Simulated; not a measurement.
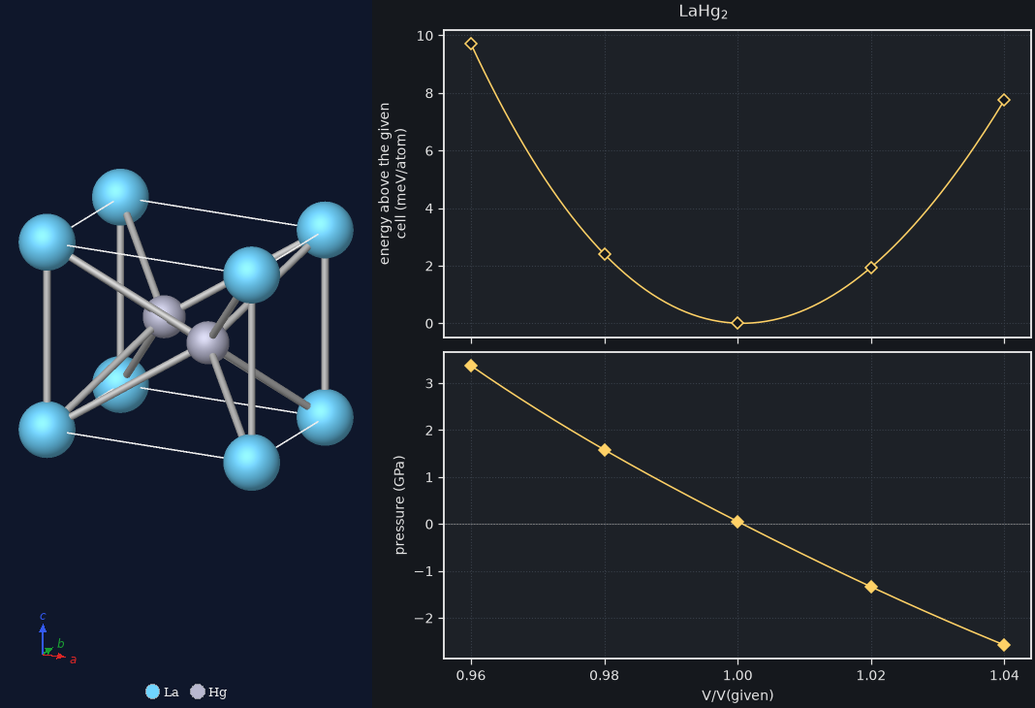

Caption: Energy above the given cell and pressure against V/V(given) for LaHg₂, space group P6/mmm (No. 191) (cell built by us, not taken from a database). The conventional cell is drawn beside the plot.

V(given) is 23.47 Å³/atom.

The energy above the given cell is 9.70 meV/atom at V/V(given) 0.96 and 7.75 meV/atom at 1.04; the lowest computed point is at V/V(given) 1.00 (0.00 meV/atom). The pressure falls from 3.37 GPa at V/V(given) 0.96 to −2.58 GPa at 1.04, and changes sign near 1.00. The bulk modulus is 73.9 GPa. The bulk modulus pressure slope is 4.95. The gap on the k mesh is 0 eV.

Calculation: plane-wave density functional theory, PAW datasets, Gaussian smearing 0.05 eV: equation of state, the given zero-pressure cell scaled in volume with shape and atoms relaxed. Level: PBEsol with D3(BJ), no spin polarisation. The state reached is without moments.

exact exchange fraction 0; fraction rule fixed; exchange screening 0 1/Å; wave cutoff 420 eV; k mesh 8×8×6.

Cell as given: a = 4.980 Å, b = 4.980 Å, c = 3.278 Å, α = 90.00°, β = 90.00°, γ = 120.00°; 3 atoms.

Caveats: no spin-orbit coupling, which matters for these elements.

Cost: 5 of the runs behind this (inputs of 3 atoms) needed 7 to 7.5 s of wall time each (median 7.1 s), on 4 threads of Arm Neoverse N1. Launch command: `dft run input.yaml --threads 4 --pin off --max-ram 6144MiB --backend cpu --events-out ev --progress --plain --runs-dir out`. The hosts were shared, so the times are rough. The program was a development build.
